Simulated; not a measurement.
**Band-structure calculation of AlN**

The run: band-structure calculation of AlN (Cmcm, 4 atoms in the cell). Method and program: DFT, r2SCAN, plane waves, PAW, no spin polarisation.

The structure was built on a prototype by a generator. The geometry comes from this level: r2SCAN (a point of a series of strains). It belongs to a series of runs on one base structure; here: uniaxial_x strain -4.9%.

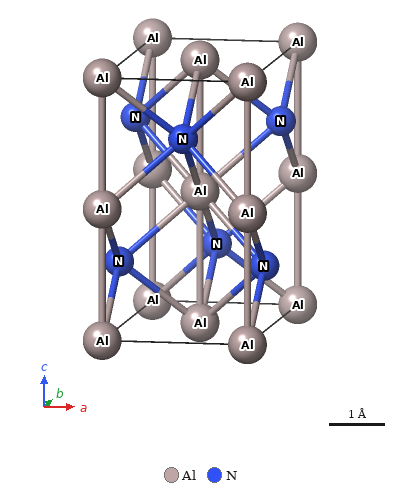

Figure 1. The input geometry (ball-and-stick view of the cell 2 times as large as that of the calculation, set on its symmetry axes, seen slightly off an axis).

**Summary**

| quantity | value |
| --- | --- |
| outcome | converged |
| space group (tolerance 0.01 Å) | Cmcm (63) |
| electrons treated | 16 |
| free energy | −1855.4337 eV |
| Fermi energy | 11.933 eV |
| gap on the k-point mesh | 5.33 eV |
| pressure | 14.60 GPa |
| largest force (length of the vector) | 0.003 eV/Å |
| hardware | 4 threads of Arm Neoverse V2, 24 GiB of memory available, shared host |
| wall time | 2.9 s (CPU time 11 s) |
| peak memory | 0.44 GiB |

**The input**
```yaml
crystal:
  lattice:
    - [2.6946098825, 0.0, 0.0]
    - [-1.3473049412, 2.4533227623, 0.0]
    - [0.0, 0.0, 4.8410108402]
  atoms:
    - { symbol: Al, position: [0.0, 0.0, 0.0] }
    - { symbol: Al, position: [0.0, 0.0, 0.5] }
    - { symbol: "N", position: [0.335483864, 0.670967728, 0.25] }
    - { symbol: "N", position: [0.664516136, 0.329032272, 0.75] }
kpoints:
  mp_grid: { grid: [12, 12, 6] }
  band_path:
    path:
      - [0.0, 0.0, 0.0]
      - [0.5, 0.0, 0.0]
      - [0.3333333333, 0.3333333333, 0.0]
      - [0.0, 0.0, 0.5]
      - [0.5, 0.0, 0.5]
      - [0.3333333333, 0.3333333333, 0.5]
      - [0.0, -0.5, 0.356771]
    npoints: 1
hamiltonian:
  xc: r2scan
scf:
  occupations: { method: fixed }
  n_extra_bands: 5
output:
  forces: true
  stress: true
  eigenvalues: true
  write_density: true
  write_potential: true
  elf: true
  volumetric_format: npy
```

Launched with:
```bash
dft run input.yaml --threads 4 --pin off --max-ram 3686MiB --backend cpu --events-out ev --progress --plain --runs-dir out
```

**The program's output**
```
scf.n_extra_bands = 5 over 8 filled bands (N_el = 16.0): the run solves 13 bands
Engine: dft, aarch64-unknown-linux-gnu
Pseudopotentials: kind: paw
Pseudopotential: Al, paw, valence charge 3, recommended cutoff 500 eV (meta_gga), Al.paw
Pseudopotential: N, paw, valence charge 5, recommended cutoff 500 eV (meta_gga), N.paw
Functional definition: r2SCAN
  parameter k0 = 0.174
  parameter k1 = 0.065
  parameter a1 = 4.9479
  exchange = r2scan_x(k0 = k0, k1 = k1, a1 = a1)
  correlation = r2scan_c
Crystal: 4 atoms, lattice volume = 32.003 Å³
Basis set: ecut = 500 eV, 809 PW (Γ), exchange–correlation on 80×96×144 points (64 copies of the dense FFT grid, shifted against one another)
Bands: 13, of which v1, the nominal top of the filled ones, is band 8 counted from 1 (7 counted from 0)
Symmetry: 8 space group operations
Space group: Cmcm (ITA 63), of the structure as read, at distance tolerance 3.2e-5 Å
k-points: 172 of 864
Non-local potential: Al, projectors of the file, l = 0: 2, l = 1: 2, l = 2: 1
Non-local potential: N, projectors of the file, l = 0: 2, l = 1: 2, l = 2: 1
PAW form: soft (Blöchl's): semilocal exchange-correlation on the pseudo side does not see the compensation charge
PAW frozen core: Al, regenerated for the run's functional (the file was generated under x = pbe(κ = 0.804, μ = 0.2195149727645171), c = pbe(β = 0.06672455060314922))
PAW frozen core: N, regenerated for the run's functional (the file was generated under x = pbe(κ = 0.804, μ = 0.2195149727645171), c = pbe(β = 0.06672455060314922))
PAW one-centre angular grid: Al, 302 points (default); XC on 160 Gauss nodes
PAW one-centre angular grid: N, 302 points (default); XC on 160 Gauss nodes
Initial density: superposition of atomic densities (neutral atoms: chi_scale 0, normalization atom), corrected by the library's trained network
Initial wavefunctions: pseudopotential atomic-orbital guess
Functional: x = r2scan, c = r2scan; τ floored in thin density (d = 2e-4 eV/Å³)
SCF iter   1: F=—  HF=-1855.180866 eV  |F-HF|=—  |Δ(HF+E_count)|=         —  Δρ=6.34e-3  dr2=8.11e-3  dr2_τ=3.49e-1  ethr=1.77e-3  ⟨swp⟩=5.1  Hψ=12253  notcnv=0  defer=493
preconditioner: auto → none  [insulator: Δε(μ)=5.181 eV  Ē_g=16.564 eV  n_scr=2 (ndim 8)  ℏωp=26.3 eV  f_vac=0.000  ε∞_Penn≈3.5]
SCF iter   2: F=—  HF=-1855.432994 eV  |F-HF|=—  |Δ(HF+E_count)|=   2.52e-1  Δρ=5.41e-3  dr2=5.97e-3  dr2_τ=1.36e-4  ethr=5.07e-5  ⟨swp⟩=3.0  Hψ=5690  notcnv=0  defer=515
SCF iter   3: F=—  HF=-1855.434736 eV  |F-HF|=—  |Δ(HF+E_count)|=   1.74e-3  Δρ=4.18e-3  dr2=5.77e-3  dr2_τ=5.40e-4  ethr=3.73e-5  ⟨swp⟩=2.9  Hψ=4031  notcnv=0  defer=516
SCF iter   4: F=—  HF=-1855.433813 eV  |F-HF|=—  |Δ(HF+E_count)|=   9.23e-4  Δρ=1.69e-3  dr2=9.67e-4  dr2_τ=1.22e-5  ethr=3.61e-5  ⟨swp⟩=3.0  Hψ=3667  notcnv=0  defer=516
SCF iter   5: F=—  HF=-1855.433703 eV  |F-HF|=—  |Δ(HF+E_count)|=   1.10e-4  Δρ=4.45e-4  dr2=6.59e-5  dr2_τ=1.54e-6  ethr=6.04e-6  ⟨swp⟩=2.8  Hψ=3630  notcnv=0  defer=516
SCF iter   6: F=—  HF=-1855.433693 eV  |F-HF|=—  |Δ(HF+E_count)|=   9.49e-6  Δρ=3.57e-5  dr2=3.89e-7  dr2_τ=5.57e-9  ethr=4.12e-7  ⟨swp⟩=2.0  Hψ=3188  notcnv=0  defer=279
SCF iter   7: F=-1855.433693 eV  HF=-1855.433693 eV  |F-HF|=1.74e-9  |Δ(HF+E_count)|=   6.04e-8  Δρ=3.10e-6  dr2=3.06e-9  dr2_τ=1.39e-10  ethr=6.25e-10  ⟨swp⟩=13.1  Hψ=19832  notcnv=0
SCF 1 converged in 7 iterations: F = -1855.433693 eV  dr2 = 3.06e-9
  greatest PAW one-centre occupation: 0.793 electrons in one spin orbital (limit 2), on the N atom at site 3 (counted from 0), in its partial waves of l = 0
NSCF: frozen V_eff on 7 k-points
SCF converged after 7 iterations
Free energy (F): -1855.433693 eV
Harris-Foulkes:  -1855.433693 eV  (|F-HF|=1.74e-9)
Internal energy: -1855.433693 eV  (E = F + TS)
E sigma→0 (E₀):  -1855.433693 eV
Fermi energy:    11.933215 eV
--- Per-component energies (eV) ---
  E_band       = 74.765374
  E_kinetic    = 331.985446
  E_local      = -334.434242  (includes V_loc(G=0)·N_el)
  E_nonlocal   = 107.355001
  E_hartree    = 123.876637
  E_xc         = -201.509368
  E_vxc        = -243.732866  (∫ρ·V_xc dr)
  E_paw        = -1204.953449  (= ΣΔE_a)
  E_vpaw       = -47.125926  (= ΣTr[D̂ρ^β])
  E_aug_tail   = 0.000035  (compensation charges beyond the density's cutoff)
  E_vtau       = 12.963557  (kinetic-family band-sum trace: ∫τ·v_τ [+ j·A + Jᵃ·Aᵃ] dr)
  E_ewald      = -677.574408
  E_core_change = -0.179345  (= ΣΔE_core)
  E_smearing   = -0.000000  (= −TS)
  E_closure    = 0.000000  (closes the sum)
  Σ components = -1855.433693   (vs F -1855.433693, Δ=0.00e0)
--- Forces (eV/Å), atoms counted from 1 ---
  atom   1  Al    -0.00000000    -0.00000000    -0.00000000
  atom   2  Al    -0.00000000    -0.00000000     0.00000000
  atom   3  N      0.00000000     0.00332994     0.00000000
  atom   4  N     -0.00000000    -0.00332994     0.00000000
  max |Σ_I F_I| component: 4.93e-32 eV/Å
--- Stress (GPa, compression-positive) ---
       36.433502      -0.000000       0.000000
       -0.000000       7.956984       0.000000
        0.000000       0.000000      -0.603549
  P = ⅓ Tr σ = 14.5956 GPa (145.956 kbar)
--- Band table (eV; the first three rows and the last of 172) ---
  k-point 0: bands = ["-7.2333", "-4.2810", "2.3312", "10.5574", "10.7120", "11.0481", "11.6023", "11.9332", "18.0079", "19.3519", "21.3442", "25.3481", "25.7281"]
  k-point 1: bands = ["-7.0995", "-4.6071", "2.8908", "9.9076", "10.6280", "11.1038", "11.5271", "11.8702", "18.6218", "19.4183", "21.3986", "24.9363", "25.3495"]
  k-point 2: bands = ["-6.7075", "-5.3291", "4.2996", "8.1448", "10.8068", "11.2585", "11.3259", "11.7007", "19.5494", "19.5901", "21.8451", "24.3419", "24.6100"]
  k-point 171: bands = ["-3.3001", "-3.3001", "4.5563", "4.5563", "6.7931", "6.7931", "9.4144", "9.4144", "18.9651", "18.9651", "22.5958", "22.5958", "23.6208"]
```

**File bands.tsv**
```
# k_distance	band_0	band_1	band_2	band_3	band_4	band_5	band_6	band_7	band_8	band_9	band_10	band_11	band_12
# fermi_ev = 11.933215
# lock_threshold_ev = 1e-6
# [0, 0, 0] at k_distance = 0.000000
# [0.5, 0, 0] at k_distance = 1.330123
# [0.3333333333, 0.3333333333, 0] at k_distance = 2.079109
# [0, 0, 0.5] at k_distance = 3.711611
# [0.5, 0, 0.5] at k_distance = 5.041733
# [0.3333333333, 0.3333333333, 0.5] at k_distance = 5.790720
# [0, -0.5, 0.356771] at k_distance = 8.473605
# levels_relative_to = fermi_ev
# free_energy_ev = -1855.433693
# largest_residual_norms_ev = 5.552e-4 6.523e-4 4.008e-4 4.306e-4 8.063e-4 1.001e-3 6.673e-4 1.153e-3 7.748e-4 7.200e-4 1.908e-3 1.435e-3 1.153e-3
0.000000	-19.166496	-16.214255	-9.602055	-1.375853	-1.221199	-0.885132	-0.330906	0.000000	6.074689	7.418644	9.410958	13.414913	13.794915
1.330123	-15.596155	-14.779306	-8.324245	-6.930720	-5.780570	-3.583028	-3.142604	-1.685282	5.751167	7.011260	7.095470	11.394382	11.754291
2.079109	-14.888977	-14.856939	-7.758631	-5.666631	-5.595452	-5.337623	-4.553687	-4.507320	6.257625	10.366405	10.575661	10.857310	10.917863
3.711611	-18.024018	-18.024018	-5.781713	-5.781713	-0.872328	-0.872328	-0.457314	-0.457314	7.819366	7.819366	11.095421	11.095421	12.695776
5.041733	-15.151932	-15.151932	-8.463178	-8.463178	-3.404378	-3.404378	-2.483891	-2.483891	6.267707	6.267707	7.525174	7.525174	14.218866
5.790720	-14.818671	-14.818671	-7.053695	-7.053695	-6.710008	-6.710008	-2.310953	-2.310953	6.778671	6.778671	10.053380	10.053380	12.862324
8.473605	-15.609739	-15.302376	-8.839099	-8.340333	-4.167058	-3.076096	-2.086788	-1.542912	5.317683	6.882896	7.956009	9.180211	13.481464
```

**File rho_z.tsv**
```
# z_ang	rho[e/angstrom^3]
# format = dft-planar-average/11
# lattice	2.694609882	-0.000000000	0.000000000
# lattice	-1.347304941	2.453322762	0.000000000
# lattice	0.000000000	0.000000000	4.841010840
# sites	4
# site	13	0.000000000	0.000000000	0.000000000
# site	13	0.000000000	0.000000000	2.420505420
# site	7	0.000000000	1.646100400	1.210252710
# site	7	1.347304941	0.807222362	3.630758130
0.000000	1.884738e-1
0.134473	2.007455e-1
0.268945	2.378491e-1
0.403418	3.015930e-1
0.537890	3.939067e-1
0.672363	5.149530e-1
0.806835	6.548644e-1
0.941308	7.836622e-1
1.075780	8.689530e-1
1.210253	8.977126e-1
1.344725	8.689530e-1
1.479198	7.836622e-1
1.613670	6.548644e-1
1.748143	5.149530e-1
1.882615	3.939067e-1
2.017088	3.015930e-1
2.151560	2.378491e-1
2.286033	2.007455e-1
2.420505	1.884738e-1
2.554978	2.007455e-1
2.689450	2.378491e-1
2.823923	3.015930e-1
2.958396	3.939067e-1
3.092868	5.149530e-1
3.227341	6.548644e-1
3.361813	7.836622e-1
3.496286	8.689530e-1
3.630758	8.977126e-1
3.765231	8.689530e-1
3.899703	7.836622e-1
4.034176	6.548644e-1
4.168648	5.149530e-1
4.303121	3.939067e-1
4.437593	3.015930e-1
4.572066	2.378491e-1
4.706538	2.007455e-1
```

**File v_z.tsv**
```
# z_ang	v_es[eV]	v_tot[eV]
# format = dft-planar-average/11
# xc	r2scan
# density_cutoff_ev	2000
# datasets	Al=:simpson_from_first_knot:soft:shift=0	N=:simpson_from_first_knot:soft:shift=0
# lattice	2.694609882	-0.000000000	0.000000000
# lattice	-1.347304941	2.453322762	0.000000000
# lattice	0.000000000	0.000000000	4.841010840
# sites	4
# site	13	0.000000000	0.000000000	0.000000000
# site	13	0.000000000	0.000000000	2.420505420
# site	7	0.000000000	1.646100400	1.210252710
# site	7	1.347304941	0.807222362	3.630758130
0.000000	4.531904e0	-6.351713e0
0.134473	4.597953e0	-6.400775e0
0.268945	4.766167e0	-6.527479e0
0.403418	5.099273e0	-6.474059e0
0.537890	5.344645e0	-6.763087e0
0.672363	5.145695e0	-7.714144e0
0.806835	4.550341e0	-9.093729e0
0.941308	3.666687e0	-1.056034e1
1.075780	2.809861e0	-1.161513e1
1.210253	2.448332e0	-1.205832e1
1.344725	2.809861e0	-1.161513e1
1.479198	3.666687e0	-1.056034e1
1.613670	4.550341e0	-9.093729e0
1.748143	5.145695e0	-7.714144e0
1.882615	5.344645e0	-6.763087e0
2.017088	5.099273e0	-6.474059e0
2.151560	4.766167e0	-6.527479e0
2.286033	4.597953e0	-6.400775e0
2.420505	4.531904e0	-6.351713e0
2.554978	4.597953e0	-6.400775e0
2.689450	4.766167e0	-6.527479e0
2.823923	5.099273e0	-6.474059e0
2.958396	5.344645e0	-6.763087e0
3.092868	5.145695e0	-7.714144e0
3.227341	4.550341e0	-9.093729e0
3.361813	3.666687e0	-1.056034e1
3.496286	2.809861e0	-1.161513e1
3.630758	2.448332e0	-1.205832e1
3.765231	2.809861e0	-1.161513e1
3.899703	3.666687e0	-1.056034e1
4.034176	4.550341e0	-9.093729e0
4.168648	5.145695e0	-7.714144e0
4.303121	5.344645e0	-6.763087e0
4.437593	5.099273e0	-6.474059e0
4.572066	4.766167e0	-6.527479e0
4.706538	4.597953e0	-6.400775e0
```

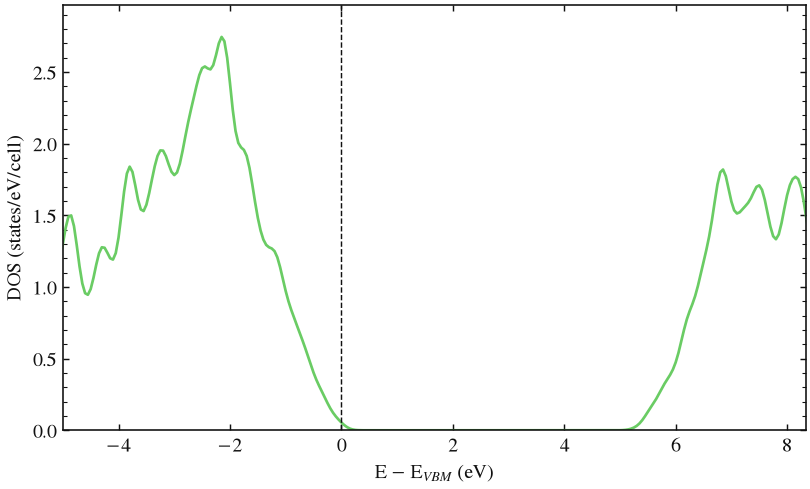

Figure 2. Density of states (the curve is built from the levels of the k mesh with Gaussians 0.3 eV wide, which also blur the band edges), with energies from the valence-band top. There is a gap of 5.33 eV on the k-point mesh. Small ripples come from the finite k-point mesh.

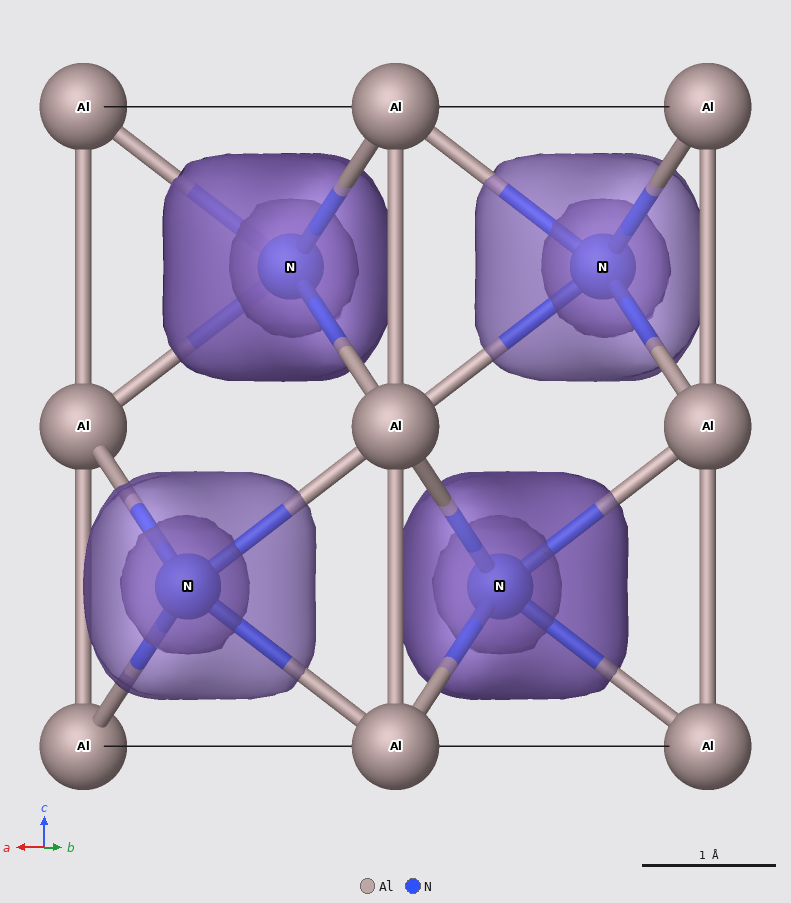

Figure 3. Isosurface of the ELF at 0.75 (purple), seen along [110]. Only the valence region is drawn (cores and ρ < 0.01 e/Å³ removed). Sticks mark near contacts. The outline is the cell set on symmetry axes. Values along some short contacts: Al–N (1.98 Å): the ELF is about 0.80 at the midpoint. Al–Al (2.42 Å): the ELF is about 0.20 at the midpoint. The plotted fields are those of the smooth pseudo-waves, so they aren't physical inside the PAW spheres.

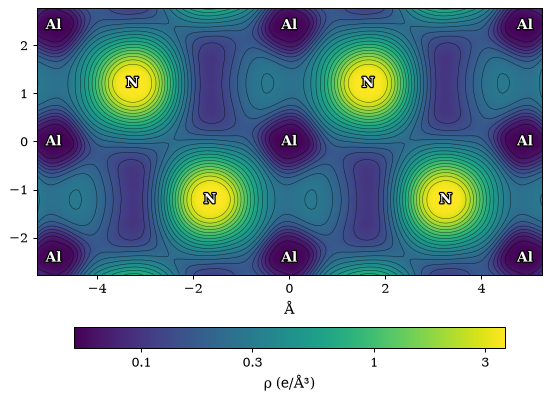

Figure 4. Valence electron density on the (100) plane of the conventional cell. Atoms in the plane: Al and N. Al–Al (2.42 Å): ρ at the midpoint is about 0.25 e/Å³. Al–N (2.04 Å): the density is about 0.52 e/Å³ at the midpoint. Away from the nuclei the density in this plane falls to 0.1 e/Å³ at its lowest.
